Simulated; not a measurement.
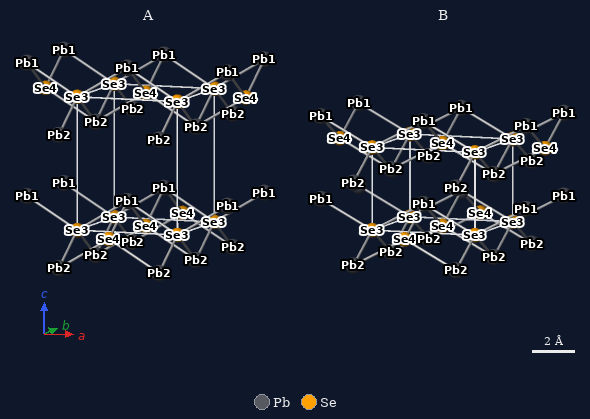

Two geometries of a crystal of PbSe (built on the PbO type), drawn at one scale. One is the start of a relaxation, the other its converged end. The picture is a ball-and-stick view of the cell of the calculation, seen slightly off an axis.

Level of theory: DFT PBEsol, scalar-relativistic, plane waves, PAW. Settings: plane-wave cutoff 420 eV; k-point mesh 6 × 6 × 6; occupations gaussian; smearing width 0.05 eV; no spin polarisation; cell and atoms relaxed; force threshold 0.01 eV/Å; at most 60 steps.

**Which of the two is the end point?**

Structure B is the relaxed one. The largest moves relative to the cell, 0.44 Å, are those of Pb1 and Pb2. Pb2 goes along −c. Se stays in place. Cell: a = b 5.118 → 5.246 Å (+2.5 %), c 6.449 → 4.000 Å (−38.0 %). Volume −34.8 %. Some distances before and after: Pb1–Se3 2.980 → 2.965 Å. Among the angles between lasting bonds that change: Se3–Pb1–Se3 118.3° → 124.4°, Pb1–Se3–Pb1 118.3° → 124.4°, Se3–Pb1–Se4 74.8° → 77.4°. The space group stays P4/nmm (No. 129). After 13 accepted moves (14 points after the start) the energy has fallen by 184 meV per atom. The largest force component goes from 0.88 to 0.00081 eV/Å. Pressure: −2.29 GPa at the start and −0.03 GPa at the end. At 1 point the geometry stayed and the basis and grid were re-selected for the new cell (energy shift of 0.3 meV per atom at most each time). The run took roughly 7 core-minutes on a shared host.
